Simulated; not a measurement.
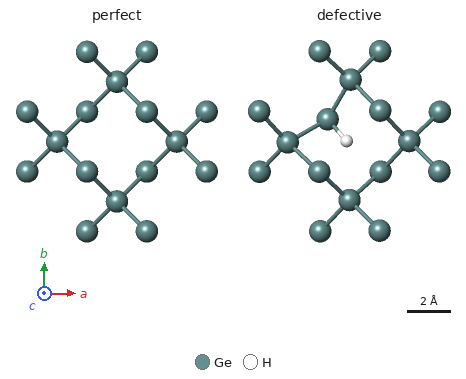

Left: perfect Ge. Right: the same region with one point defect, after relaxing the atoms in a supercell of 64 sites. The picture is a ball-and-stick view of the atoms within 6.0 Å of one point, in a slice 4.2 Å thick across the line of sight, seen along the c axis.

Computed with DFT, PBEsol, PAW, plane waves. Settings: plane-wave cutoff 420 eV; k-point mesh 1 × 1 × 1; mesh shifted by (0.25, 0.25, 0.25); no spin polarisation. Fermi-Dirac smearing of 0.01 eV. A uniform background neutralises the charged cell. The axes drawn are those of the host's conventional cell.

> What kind of defect was made?

An extra hydrogen atom is put between the host's atoms (an interstitial).

The charge state of the cell is +1.

> How does the lattice respond?

The H atom starts at a place that has, in the undisturbed host, about 10 Ge at 2.45 to 2.84 Å around it and ends with 1 Ge at 1.64 Å. Of the host's atoms, a germanium atom moves furthest from its site, by 0.62 Å. The H atom itself moves about 0.22 Å from where it was put, the exact value depending on how a shift of the host is counted.

Limits of the set-up: the cell is charged, on a uniform background, and energies carry no finite-size correction.

The PBEsol relaxation behind this (65 atoms in its input) took 16 s of wall time on one NVIDIA GB300 GPU, with 8 threads of Arm Neoverse V2. Command: `dft run in.yaml --threads 8 --pin off --max-ram 118750MiB --runs-dir r --events-out ev --progress --plain --backend cuda --devices 0,`. The machine was shared, so the time is rough. The program was a development build.
